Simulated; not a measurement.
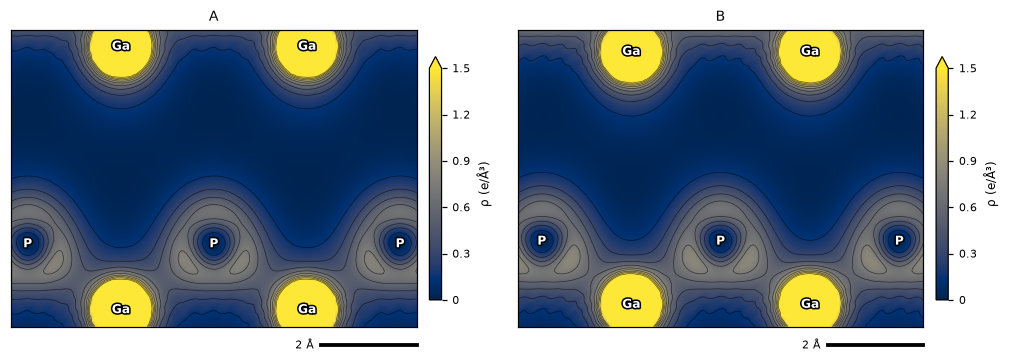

GaP. The valence pseudo-density of two cells that differ in size, on the (011̄) plane of each (indices in the axes of the calculation cell), at one length scale and on one colour scale; one has 18.6 and the other 21.0 Å³ an atom.

Method: DFT PBEsol, scalar-relativistic, plane waves, PAW.

The density is the valence pseudo-density of a PAW calculation; it isn't the true density close to the nuclei.

The larger cell:

```yaml
crystal:
  lattice:
    - [0.00000, 2.76086, 2.76086]
    - [2.76086, 0.00000, 2.76086]
    - [2.76086, 2.76086, 0.00000]
  atoms:
    - { symbol: Ga, position: [0.00000, 0.00000, 0.00000] }
    - { symbol: P, position: [0.25000, 0.25000, 0.25000] }
```

The smaller cell: a = 3.748 Å, b = 3.748 Å, c = 3.748 Å, α = 60.00°, β = 60.00°, γ = 60.00°.

**Which panel shows the smaller cell, and what does the compression change?**

Panel B is the smaller cell, by 12 % in volume. From the larger cell to the smaller, Ga–P goes from 2.39 to 2.30 Å, and the density at its midpoint from 0.52 to 0.6 e/Å³; the pressure goes from −3.5 to 8 GPa; the Kohn–Sham gap goes from 1.4 eV to 1.3 eV.

Of two timed runs behind this (PBEsol single point; inputs of 2 atoms), the shorter took 1.1 s of wall time and the longer 1.7 s, on 4 threads of Arm Neoverse V2. Launch command: `dft run input.yaml --threads 4 --pin off --max-ram 10240MiB --backend cpu --events-out ev --progress --plain --runs-dir out`. The hosts were shared, so the times are rough. The program was a development build.
